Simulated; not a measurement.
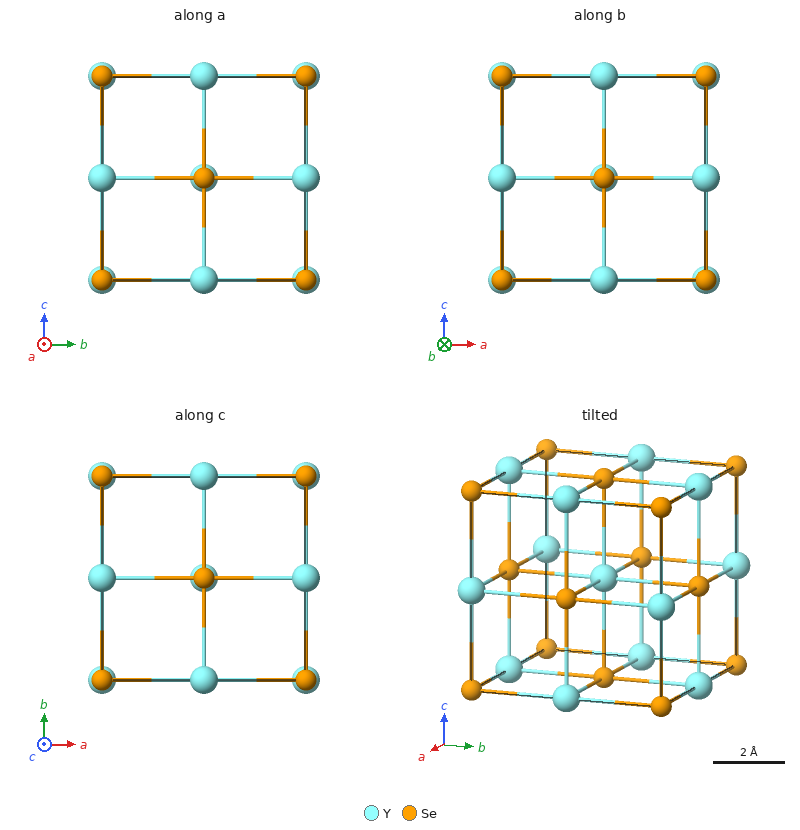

Shown here is a ball-and-stick view of the crystal, taken along the a axis, along the b axis, along the c axis and slightly off an axis. Thin lines show the conventional unit cell, with boundary atoms drawn in all their periodic places.

Lattice parameters: a = 5.7698 Å, b = 5.7698 Å, c = 5.7698 Å, α = 90.000°, β = 90.000°, γ = 90.000°.

Question: Convert the drawing into a CIF with its space group and independent sites.

Answer:
```cif
data_structure
_symmetry_space_group_name_H-M 'F m -3 m'
_symmetry_Int_Tables_number 225
_cell_length_a 5.7698
_cell_length_b 5.7698
_cell_length_c 5.7698
_cell_angle_alpha 90.000
_cell_angle_beta 90.000
_cell_angle_gamma 90.000
_cell_volume 192.08
loop_
_atom_site_label
_atom_site_type_symbol
_atom_site_symmetry_multiplicity
_atom_site_Wyckoff_symbol
_atom_site_fract_x
_atom_site_fract_y
_atom_site_fract_z
_atom_site_occupancy
Y1 Y 4 b 0.5000 0.0000 0.0000 1
Se1 Se 4 a 0.0000 0.0000 0.0000 1
```

It goes back to a structure type known for this compound. Earlier steps of the study may have refined or changed the cell and positions. It was run through an electronic-structure code as a DFT input.

The r2SCAN single point behind this (2 atoms in its input) took 5.1 s of wall time on 2 threads of Intel Xeon at 2.7 GHz, with a peak memory of 0.49 GiB. The command was `dft run input.yaml --threads 2 --pin off --max-ram 2662MiB --backend cpu --events-out ev --progress --plain --runs-dir out`. The host was shared, and the program was a development build.
